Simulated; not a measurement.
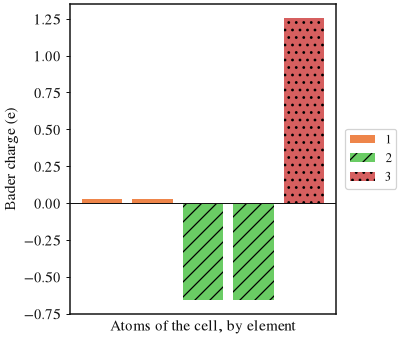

Bader charges of the atoms (positive: electrons lost).

The material is EuCo2As2, space group I4/mmm, 5 atoms in the cell, ThCr2Si2 type.

Level of theory: DFT PBE+U, scalar-relativistic, plane waves, PAW, Ueff = 6 eV on Eu f, spin-polarised, 10×10×10 k mesh, 420 eV cutoff, Gaussian smearing of 0.05 eV.

Q: Which number is which element?

A: 1 is Co; 2 is As; 3 is Eu. The Bader charges are Eu +1.26 e, Co +0.03 e and As −0.66 e.

Spin-orbit coupling is left out, which matters for Eu.

Run time: the run behind this (5 atoms in its input, 2 SCF iterations) took 72 s on 4 threads of Arm Neoverse V2, with a peak memory of 2.6 GiB. The host was shared with other jobs. The program was a development build.
